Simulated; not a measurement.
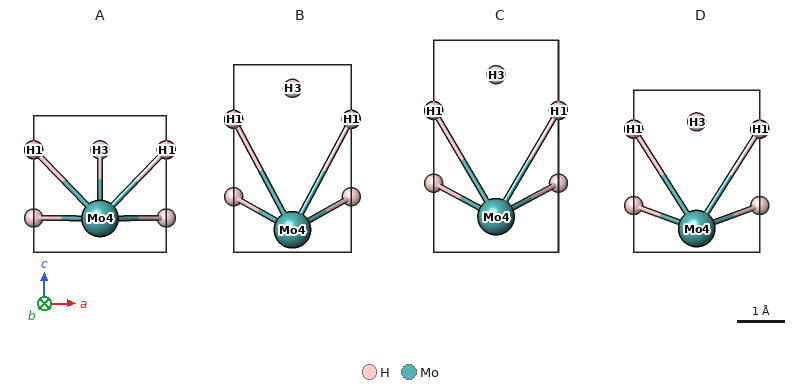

4 geometries from one relaxation of solid MoH$_{3}$ (a generated structure, set up in Pmm2) (coarse preliminary run), in shuffled order. A ball-and-stick model of the cell of the calculation, seen along the b axis.

Computed with an electronic-structure code, DFT PBE, scalar-relativistic, plane waves, PAW. (plane-wave cutoff 420 eV; k-point mesh 6 × 4 × 4; occupations gaussian; smearing width 0.1 eV; no spin polarisation; cell and atoms relaxed; force threshold 0.04 eV/Å; at most 70 steps)

**Put them in the order of the run, from the start to the converged end.**

C, B, D, A. They are steps 0, 4, 7, 17, at +4.958 eV per cell of the calculation, +1.174 eV per cell of the calculation, +0.302 eV per cell of the calculation relative to the last. An H atom moves most relative to the cell: 0.26 Å along −c. Largest moves by element: H 0.26 Å, Mo 0.23 Å. The volume changes by −51.9 %, with a 2.681 → 2.850 Å (+6.3 %), b 4.168 → 2.931 Å (−29.7 %), c 4.552 → 2.931 Å (−35.6 %). Near-neighbour distances that change, for instance: Mo–Mo 4.552 → 2.931 Å, H–Mo 3.694 → 2.079 Å, Mo–Mo 4.168 → 2.931 Å, H–Mo 2.637 → 2.038 Å. The space group, which depends on the tolerance, stays Pmm2 (No. 25). The energy falls by 4.958 eV per cell of the calculation in 14 accepted moves (17 points after the start). Largest force component: 1.4 eV/Å at the start, 0.0011 eV/Å at the end. Pressure: −26.95 GPa at the start and −0.10 GPa at the end. The line search rejected the trial steps at points 10, 13 of the run, counted from 0. The SCF was repeated once at an unchanged geometry on a basis and grid sized afresh for the cell, which shifted the energy by 5.8 meV per cell of the calculation at most. Cost: 62 s on 1 thread of AMD EPYC (Zen 3) (shared host), peak memory 0.35 GiB.

Limits of the set-up: the k-point mesh may be coarse for a cell with partly filled bands.
